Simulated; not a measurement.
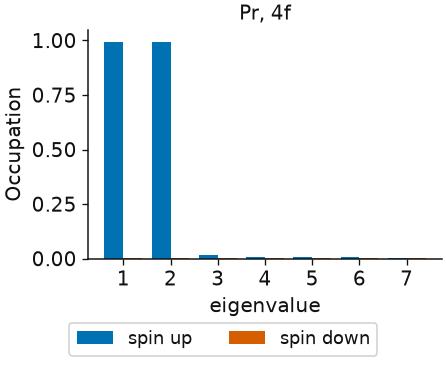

(Drawn from a calculation with the program.)

Eigenvalues of the local occupation matrix of the f shell (Löwdin-orthogonalised atomic projectors).

This input was run:

```
crystal:
  lattice:
    - [0.0, 2.5848034874, 2.5848034874]
    - [2.5848034874, 0.0, 2.5848034874]
    - [2.5848034874, 2.5848034874, 0.0]
  atoms:
    - { symbol: Pr, position: [0.0, 0.0, 0.0], spin: 2.0 }
basis:
  ecutwfc: 420
  ecutrho_ratio: 4
kpoints:
  mp_grid: { grid: [5, 5, 5] }
hamiltonian:
  xc: pbe
  hubbard: { sites: [{ species: Pr, l: f, u_eff: 6.0 }] }
scf:
  occupations: { method: gaussian, width: 0.05 }
output:
  forces: true
  stress: true
  eigenvalues: true
  populations: true
  hubbard: { sites: [{ species: Pr, l: f }] }
magnetization:
  spin_polarized: true
```

Question: What configuration do these occupations show?

Answer: Counting eigenvalues over 0.6 as filled, Pr has 2 filled f states (f²), 2 up and 0 down; the eigenvalues sum to 2.0.

The run may have settled in a state above the lowest, so this need not be the ground state. The k mesh is coarse for this system. Spin-orbit coupling is left out, which matters for Pr.

Cost: the PBE+U single point behind this needed 6 s (wall time) on 4 threads (processor not recorded). The program was a development build.
